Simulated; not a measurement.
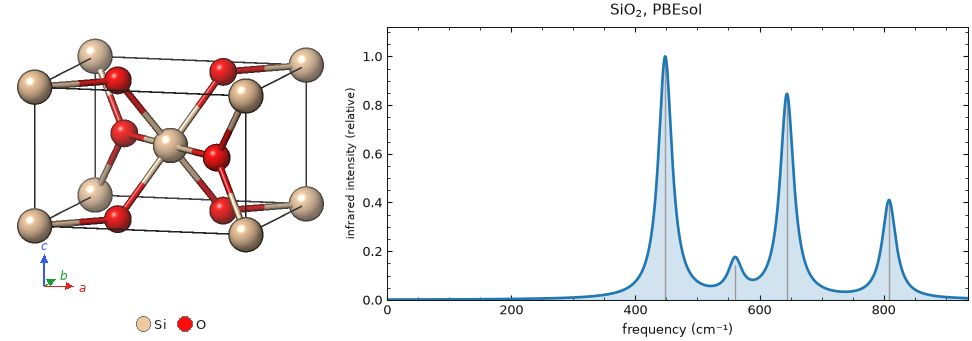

The plot gives the computed infrared spectrum of the zone-centre phonons for SiO₂, space group P4_2/mnm (No. 136) (cell built by us, not taken from a database). Lines are broadened by Lorentzians of 27 cm⁻¹ full width; the spectrum is scaled to its strongest line. These are zero-field (TO) frequencies; inactive modes don't show. The conventional cell is drawn beside the plot.

Starting cell:
```cif
data_structure
_symmetry_space_group_name_H-M 'P 1'
_symmetry_Int_Tables_number 1
_cell_length_a 4.1946
_cell_length_b 4.1946
_cell_length_c 2.6785
_cell_angle_alpha 90.000
_cell_angle_beta 90.000
_cell_angle_gamma 90.000
_cell_volume 47.13
loop_
_atom_site_label
_atom_site_type_symbol
_atom_site_fract_x
_atom_site_fract_y
_atom_site_fract_z
_atom_site_occupancy
Si1 Si 0.00000 0.00000 0.00000 1
Si2 Si 0.50000 0.50000 0.50000 1
O1 O 0.30606 0.30606 0.00000 1
O2 O 0.19394 0.80606 0.50000 1
O3 O 0.80606 0.19394 0.50000 1
O4 O 0.69394 0.69394 0.00000 1
```

Method: perturbation theory at the zone centre of a relaxed insulator, optical modes (intensities summed over a level), dielectric tensors and Born charges, a negative frequency is imaginary, spin-unpolarised plane waves. Level: PBEsol.

| setting | value |
| --- | --- |
| periodic directions | 3 |
| potentials | PAW |
| wave cutoff | 420 eV |
| k mesh | 6×6×8 |

> Which are the strongest infrared lines?

The strongest infrared line is at 448.0 cm⁻¹, followed by 644.2 (84 % of it), 808.8 (41 % of it) and 560.7 (14 % of it).

Cost: the PBEsol phonon run behind this took 35 s on 4 threads of Intel Xeon Platinum 8259CL (Skylake/Cascade Lake), with a peak memory of 0.98 GiB. Launch command: `dft run input.yaml --threads 4 --pin off --max-ram 7372MiB --backend cpu --events-out ev --progress --plain --runs-dir out`. The host was shared, and the program was a development build.
